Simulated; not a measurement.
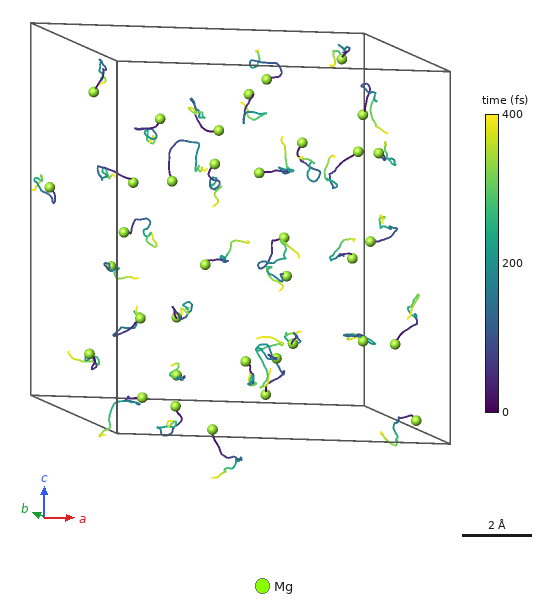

Molecular dynamics of a 36-atom cell of Mg, 400 fs long. It starts from the last geometry of an earlier run, with fresh velocities. Lines trace each atom's path, coloured by time; spheres stand at the starting positions. Seen slightly off an axis in the simulation cell.

All numbers below come from an electronic-structure code, DFT PBEsol, scalar-relativistic, plane waves, PAW. Set-up: plane-wave cutoff 150 eV; k-point mesh 1 × 1 × 1; Fermi-Dirac smearing 0.16 eV; low-accuracy preset; volume 1.15 times that of the reference cell; Langevin thermostat (NVT); set temperature 1080 K; time step 2 fs; friction 0.02 per fs.

**What do the traces tell about the motion?**

In the second half of the run the atoms are, in the root-mean-square, this far from where they began (common drift taken out): Mg 0.94 Å. That is a large part of the typical shortest distance between atoms in the first frame, about 2.7 Å and still growing: the atoms leave their places as in a liquid. The mean temperature in the second half is 941 K (standard deviation 88 K). The potential energy in the second half lies on average 124 meV per atom below the first frame. The plane-wave cutoff is below what these potentials need, so energies and forces are off.

Limits of the set-up: the k-point mesh may be coarse for a cell with partly filled bands; the cutoff lies below the recommended one; the program's low-accuracy preset was used.

The run took 2.3 min on 4 threads of Intel(R) Xeon(R) 6975P-C (Granite Rapids), on a shared host, peak memory 0.46 GiB.
